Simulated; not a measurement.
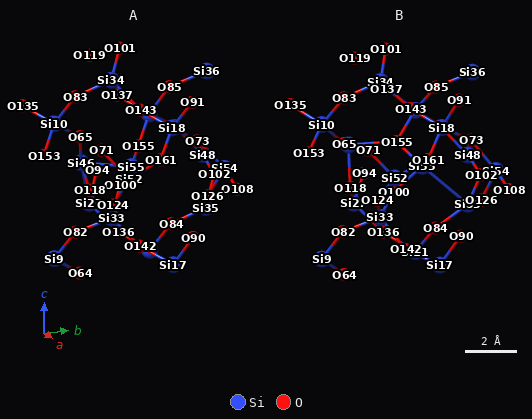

Two geometries of a defect cell of composition Si₅₅O₁₀₈ (cell charge −1), drawn at one scale. One is the start of a relaxation, the other its converged end. A ball-and-stick model of the atoms within 5.0 Å of the atom that moves most (axes of the cell of the calculation (origin shifted)), seen slightly off an axis.

Level of theory: DFT, PBEsol, PAW, plane waves. Settings: plane-wave cutoff 420 eV; k-point mesh 1 × 1 × 1; mesh shifted by (0.25, 0.25, 0.25); collinear spin; atoms relaxed in a fixed cell; force threshold 0.03 eV/Å; at most 80 steps.

Which geometry has the lower energy?

Structure B is the relaxed one. Over 21 geometry steps the energy falls by 38.087 eV per cell of the calculation. Largest force component: 76 eV/Å at the start, 0.028 eV/Å at the end. The largest move is that of a Si atom, 1.07 Å along [1 3 0]. Largest moves by element: Si 1.07 Å, O 0.50 Å. The lattice vectors keep their values. Among the contacts that change: Si–Si 3.751 → 2.572 Å, O–Si 2.385 → 3.263 Å, Si–Si 2.431 → 3.305 Å, O–Si 1.030 → 1.666 Å. New near contacts form, among them: O–Si (2.36 → 1.91 Å), Si–Si (3.75 → 2.57 Å). Near contacts open, among them: Si–Si (2.43 → 3.30 Å). Bond angles that change, for instance: O–Si–O 155.0° → 101.7°, O–Si–O 150.1° → 99.8°, Si–O–Si 153.4° → 118.0°. The program noted that the starting moments weren't kept. Cost: 41 s on 1 × NVIDIA GB200 with 8 threads of Arm Neoverse-V2, peak memory 2.3 GiB.

Limits of the set-up: the cell is charged, on a uniform background, and energies carry no finite-size correction.
